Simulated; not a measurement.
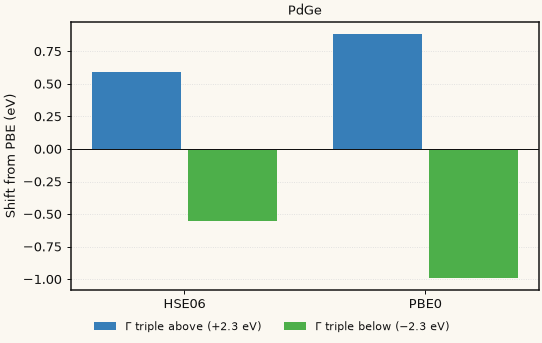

Levels near the Fermi level of CsCl-type PdGe, space group Pm-3m, 2 atoms in the cell (cubic a = 3.172 Å), a metal, by three methods on one cell, as shifts from PBE. Each level is counted from the Fermi level of its run and named by k point, degeneracy (spin aside) and side; the legend gives its PBE energy.

Q: Which method departs most from PBE, and how?

A: PBE0: it moves Γ triple above by +0.88 eV and Γ triple below by −0.99 eV. Exact exchange pushes filled levels down from the Fermi level and so widens the occupied bands.

```
method  Γ triple above (eV)  Γ triple below (eV)
   PBE                 2.29                −2.35
 HSE06                 2.88                −2.90
  PBE0                 3.17                −3.34
```

Settings. PBE: built-in PAW, 8×8×8 k mesh, 420 eV cutoff, Fermi-Dirac smearing of 0.05 eV. HSE06: built-in PAW, 5×5×5 k mesh, 420 eV cutoff, Fermi-Dirac smearing of 0.05 eV. PBE0: built-in PAW, 5×5×5 k mesh, 420 eV cutoff, Fermi-Dirac smearing of 0.05 eV. No run carries moments or holds spin-orbit coupling.

The cell was built by a generator and needn't be a form met in nature. HSE06 and PBE0: the k mesh is coarse, so the values aren't converged, least of all with exact exchange. HSE06 and PBE0: the PAW data sets were made with another functional. PBE0: unscreened exact exchange wrongly thins out the states at the Fermi level of a metal. The meshes or smearings differ, which moves the Fermi levels by some hundredths of an eV or more.

Wall-clock times with 2 atoms in the input: PBE single point, 0.91 s on one thread of Intel Xeon at 2.3 GHz; PBE0 single point, 15 s on 2 threads of Arm Neoverse V1; HSE06 band structure, 1.7 min on 2 threads of Arm Neoverse V1. Launch command of the longest: `dft run input.yaml --threads 2 --pin off --max-ram 5632MiB --backend cpu --events-out ev --progress --plain --runs-dir out`. This isn't a like-for-like benchmark. The hosts were shared, and the program was a development build.
